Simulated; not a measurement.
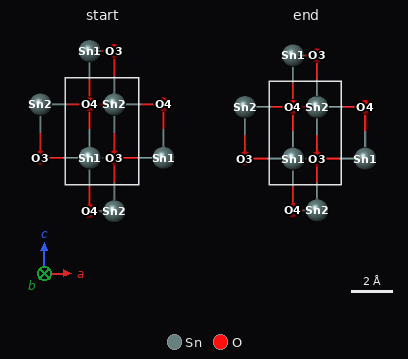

The structure of a crystal of SnO (built on the h-MgO (five-fold) type) before (left) and after (right) a relaxation, at one scale.

A ball-and-stick model of the cell of the calculation, seen along the b axis.

The calculation used DFT, LDA, plane waves, PAW. (plane-wave cutoff 420 eV; k-point mesh 6 × 6 × 4; occupations fermi dirac; smearing width 0.02 eV; no spin polarisation; cell and atoms relaxed; force threshold 0.005 eV/Å)

Question: Summarise the run.

Answer: Over 4 accepted moves (6 points after the start) the energy falls by 29.8 meV per atom. All forces vanish by symmetry, so only the cell relaxes. Pressure: −5.92 GPa at the start and −0.01 GPa at the end. The SCF was repeated twice at an unchanged geometry on a basis and grid sized afresh for the cell, which shifted the energy by 2.9 meV per atom at most. No atom moves by more than 0.005 Å relative to the cell. The drawn cell changes as follows: a = b 4.175 → 4.079 Å (−2.3 %), c 5.231 → 5.061 Å (−3.2 %); the volume changes by −7.6 %. Some distances before and after: Sn1–O4 2.615 → 2.531 Å, Sn1–O3 2.410 → 2.355 Å. The space group stays P6_3/mmc (No. 194). The run took roughly 14 core-seconds on a shared host.
